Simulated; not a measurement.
## RbLaS$_{2}$: density-of-states calculation (part 2 of 2)

RbLaS$_{2}$ (R-3m, 4 atoms in the cell); DFT PBEsol+U by linear response, scalar-relativistic, plane waves, PAW, no spin polarisation; cutoff 420 eV, 6×6×6 k-mesh, Gaussian smearing of 0.05 eV. It belongs to a series of runs on one base structure; here: U by linear-response.

Geometry of the input (Å; fractional positions):
```
2.1519  1.2424  7.6154
-2.1519  1.2424  7.6154
0.0000  -2.4848  7.6154
Rb 0.5000  0.5000  0.5000
La 0.0000  0.0000  0.0000
S  0.2669  0.2669  0.2669
S  0.7331  0.7331  0.7331
```

### The program's output, continued
```
SCF iter   1: F=—  HF=-11155.456531 eV  |F-HF|=—  |Δ(HF+E_count)|=         —  Δρ=2.17e-2  dr2=7.74e-1  ethr=2.39e-3  ⟨swp⟩=1.0  Hψ=4162  notcnv=0
preconditioner: auto → Resta (q_TF=auto, 2.182 Å⁻¹)  ε∞=3.5  [insulator: Δε(μ)=2.239 eV  Ē_g=11.355 eV  σ=0.050 eV  W_gap=1.00  n_scr=28 (ndim 8)  ℏωp=17.8 eV  f_vac=0.000  D(μ)=0.00/eV (n_scr^D=0)  ε∞_Penn≈3.5]
SCF iter   2: F=—  HF=-11155.307140 eV  |F-HF|=—  |Δ(HF+E_count)|=   1.49e-1  Δρ=1.11e-2  dr2=1.91e-1  ethr=2.39e-3  ⟨swp⟩=3.1  Hψ=1037  notcnv=0
SCF iter   3: F=—  HF=-11155.293167 eV  |F-HF|=—  |Δ(HF+E_count)|=   1.40e-2  Δρ=3.36e-3  dr2=1.83e-2  ethr=5.98e-4  ⟨swp⟩=2.2  Hψ=1224  notcnv=0
SCF iter   4: F=—  HF=-11155.299626 eV  |F-HF|=—  |Δ(HF+E_count)|=   6.46e-3  Δρ=8.93e-4  dr2=1.67e-3  ethr=5.72e-5  ⟨swp⟩=2.2  Hψ=1000  notcnv=0
SCF iter   5: F=—  HF=-11155.301088 eV  |F-HF|=—  |Δ(HF+E_count)|=   1.46e-3  Δρ=2.21e-4  dr2=7.07e-5  ethr=5.22e-6  ⟨swp⟩=2.0  Hψ=1216  notcnv=0
SCF iter   6: F=—  HF=-11155.301224 eV  |F-HF|=—  |Δ(HF+E_count)|=   1.36e-4  Δρ=6.66e-5  dr2=1.37e-5  ethr=2.21e-7  ⟨swp⟩=2.0  Hψ=1037  notcnv=0
SCF iter   7: F=—  HF=-11155.301240 eV  |F-HF|=—  |Δ(HF+E_count)|=   1.53e-5  Δρ=1.60e-5  dr2=5.47e-7  ethr=4.29e-8  ⟨swp⟩=2.0  Hψ=997  notcnv=0
SCF iter   8: F=-11155.301240 eV  HF=-11155.301240 eV  |F-HF|=1.04e-8  |Δ(HF+E_count)|=   5.73e-7  Δρ=3.15e-6  dr2=1.86e-8  ethr=3.13e-10  ⟨swp⟩=14.6  Hψ=5862  notcnv=0
SCF 2 converged in 8 iterations: F = -11155.301240 eV  dr2 = 1.86e-8
  greatest PAW one-centre occupation: 0.974 electrons in one spin orbital (limit 2), on the La atom at site 1 (counted from 0), in its partial waves of l = 0
SCF converged after 8 iterations
Free energy (F): -11155.301240 eV
Harris-Foulkes:  -11155.301240 eV  (|F-HF|=1.04e-8)
Internal energy: -11155.301240 eV  (E = F + TS)
E sigma→0 (E₀):  -11155.301240 eV
Fermi energy:    6.457151 eV
--- Per-component energies (eV) ---
  E_band       = -146.171780
  E_kinetic    = 598.354178
  E_local      = -1218.779866  (includes V_loc(G=0)·N_el)
  E_nonlocal   = 327.541429
  E_hartree    = 359.498598
  E_xc         = -461.213309
  E_vxc        = -459.940942  (∫ρ·V_xc dr)
  E_hubbard    = 0.266150  (on-site DFT+U / exact-exchange correction)
  E_vhub       = 0.262504  (the Hubbard potential's part of the band-sum identity)
  E_paw        = -9065.676244  (= ΣΔE_a)
  E_vpaw       = -112.606712  (= ΣTr[D̂ρ^β])
  E_aug_tail   = 0.000002  (compensation charges beyond the density's cutoff)
  E_ewald      = -1695.709257
  E_core_change = 0.417079  (= ΣΔE_core)
  E_smearing   = -0.000000  (= −TS)
  E_closure    = 0.000000  (closes the sum)
  Σ components = -11155.301240   (vs F -11155.301240, Δ=0.00e0)
--- Forces (eV/Å), atoms counted from 1 ---
  atom   1  Rb    -0.00000000     0.00000000    -0.00000000
  atom   2  La     0.00000000    -0.00000000     0.00000000
  atom   3  S     -0.00000000     0.00000000    -0.00113549
  atom   4  S      0.00000000    -0.00000000     0.00113549
  max |Σ_I F_I| component: 1.33e-30 eV/Å
--- Stress (GPa, compression-positive) ---
       -0.852531       0.000000      -0.000000
        0.000000      -0.852531      -0.000000
       -0.000000      -0.000000      -0.669839
  P = ⅓ Tr σ = -0.7916 GPa (-7.916 kbar)
--- Band table (eV; the first three rows and the last of 32) ---
  k-point 0: bands = ["-26.0703", "-20.1681", "-10.0129", "-9.5807", "-9.5807", "-5.3911", "-5.0429", "-4.1888", "-4.1888", "-3.7341", "2.9980", "3.7286", "3.7286", "5.0928", "5.2786", "5.2786", "8.7600", "8.7600", "8.8739", "9.2037"]
  k-point 1: bands = ["-26.0627", "-20.1619", "-9.9632", "-9.7469", "-9.6058", "-5.2330", "-5.0544", "-4.2191", "-4.2106", "-3.8595", "3.2741", "3.7511", "3.8535", "4.5754", "5.0930", "5.1330", "8.5453", "9.1786", "9.3593", "9.5887"]
  k-point 2: bands = ["-26.0476", "-20.1494", "-10.0554", "-9.8420", "-9.6550", "-5.2919", "-4.8213", "-4.2537", "-4.2354", "-4.0467", "3.4151", "3.7350", "4.0219", "4.2657", "4.8993", "4.9726", "8.2465", "9.7095", "9.8578", "9.9054"]
  k-point 31: bands = ["-26.0702", "-20.1681", "-10.0082", "-9.5807", "-9.5807", "-5.6447", "-4.5864", "-4.1890", "-4.1890", "-3.9588", "3.4215", "3.7773", "3.7773", "4.3746", "5.1715", "5.1715", "8.8390", "8.8390", "9.1989", "9.6394"]
Occupation matrices written to [file]
--- Löwdin populations: 4 sites ---
  site symbol       q [e]
     0     Rb      8.2573
     1     La     10.4173
     2      S      6.6067
     3      S      6.6067
  spilling = 0.003505 (of n_electrons = 32.000000)
--- Occupation matrices: 1 shell (run DFT+U table (all-electron-ortho-atomic); ε = 4.17e-4) ---
  La1 f_4F: site group D3d (-3m)
  La1 f_4F -      Tr n = 0.0650  λ = 0.000 0.005 0.005 0.007 0.014 0.014 0.020  [z3 0.61 (A2u 1.00) A2u(1.00) | 2× xz2 0.44 (T2u 1.00) Eu(1.00) | x(x2-3y2) 1.00 (T2u 1.00) A1u(1.00) | 2× z(x2-y2) 0.44 (T1u 1.00) Eu(1.00) | y(3x2-y2) 0.61 (T1u 1.00) A2u(1.00)]
  Tr n, λ and their labels are of the run-group-symmetrised matrices; stabiliser: 24 of 24 elements of G0×{1,Θ} (closed), max defect 1.1e-16 at τ = 8.8e-5
```

### File populations.tsv
```
# site	symbol	l	j	q
# orbitals = lowdin
# n_electrons = 32.000000
# spilling = 0.003505
# projection_atom_Rb: [Ar 3d10] 4s2 4p6 5s1
# projection_atom_La: [Kr 4d10] 4f0 5s2 5p6 5d1 6s2
# projection_atom_S: [Ne] 3s2 3p4
0	Rb	0_4S	-	1.972280
0	Rb	0_5S	-	0.305394
0	Rb	1_4P	-	5.979585
1	La	0_5S	-	1.957743
1	La	0_6S	-	0.449897
1	La	1_5P	-	5.982336
1	La	2_5D	-	1.881846
1	La	3_4F	-	0.145442
2	S	0_3S	-	1.724920
2	S	1_3P	-	4.881735
3	S	0_3S	-	1.724920
3	S	1_3P	-	4.881735
```

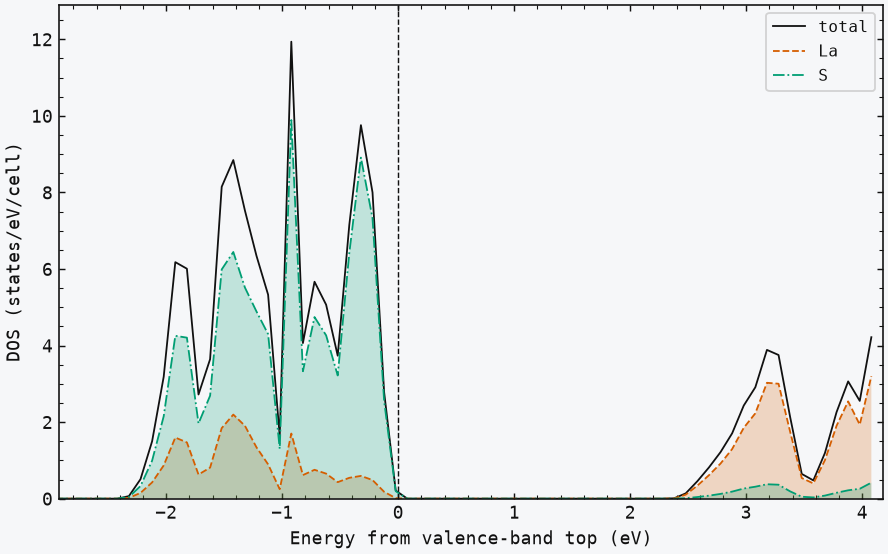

Fig. 1: Density of states (projected on Löwdin-orthogonalised atomic shells), with energies from the valence-band top. There is a gap of 2.36 eV on the k-point mesh.

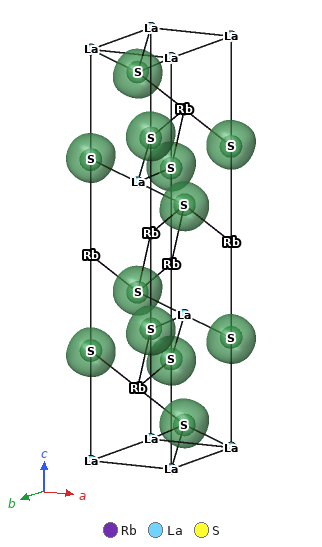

Fig. 2: Isosurface of the ELF at 0.75 (green), seen at an oblique angle. Core shells and regions of very low density are left out. Sticks mark near contacts. The outline is the cell set on symmetry axes. Along the contacts the grid gives the following. La–S (2.91 Å): the ELF peaks at about 0.85 in the valence shell of S, 0.8 Å from its nucleus, and drops to about 0.20 between the two atoms. Rb–S (3.38 Å): the ELF peaks at about 0.85 in the valence shell of S, 0.9 Å from its nucleus, and drops to about 0.05 between the two atoms, as expected for two separate closed shells. The fields are those of the smooth PAW valence density.

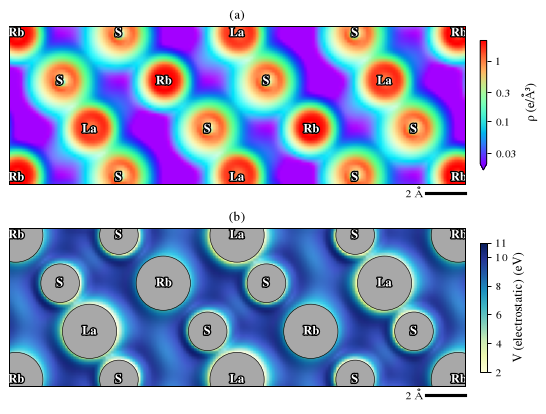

Fig. 3: (a) valence pseudo-density; (b) electrostatic potential energy of an electron on the (110) plane of the conventional cell. Grey discs, where drawn, cover atomic cores. Atoms in the plane: Rb, La and S. La–S (2.91 Å): ρ is about 0.27 e/Å³ halfway. Rb–S (3.38 Å): ρ is about 0.08 e/Å³ halfway. Away from the nuclei the density in this plane falls to 0.007 e/Å³ at its lowest. Outside the cores the potential energy rises away from the atoms and is highest about 1.8 Å from the nearest atoms; outside the discs it spans about 8 eV, and its zero is arbitrary.

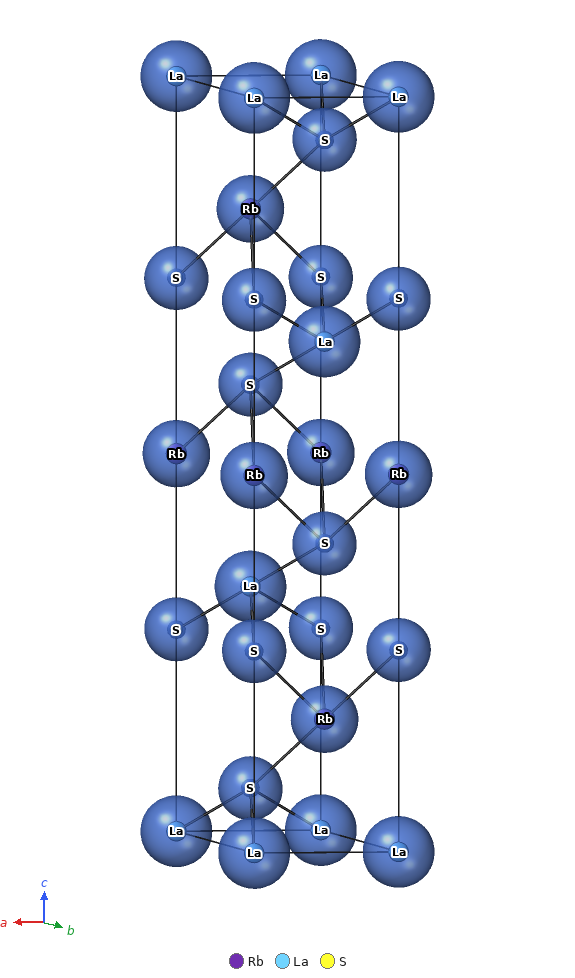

Fig. 4: Isosurface of the valence charge density (pseudo) at 0.6 e/Å³ (blue), seen at an oblique angle. Sticks mark near contacts. The outline is the cell set on symmetry axes. At this value the density breaks into separate islands; it holds about 55 % of the electrons treated as valence (semicore included). It is pinched off along the La–S (2.91 Å) and Rb–S (3.38 Å) contacts. On the grid the lowest density along these lines, outside the cores, is 0.27 e/Å³ (La–S, 2.91 Å) and 0.08 e/Å³ (Rb–S, 3.38 Å).

### Summary

- outcome: converged
- space group (tolerance 0.01 Å): R-3m (166)
- electrons treated: 32
- free energy: −11155.3012 eV
- Fermi energy: 6.457 eV
- gap on the k-point mesh: 2.36 eV
- pressure: −0.79 GPa
- largest force (length of the vector): 0.001 eV/Å
- wall time: 20 s (CPU time 77 s)
- peak memory: 0.9 GiB

Warnings of the run: the SCF threshold is looser than advised for the printed stress.

Hardware: 4 threads of Intel Xeon Platinum 8375C (Ice Lake). The host was shared with other jobs. The program was a development build.
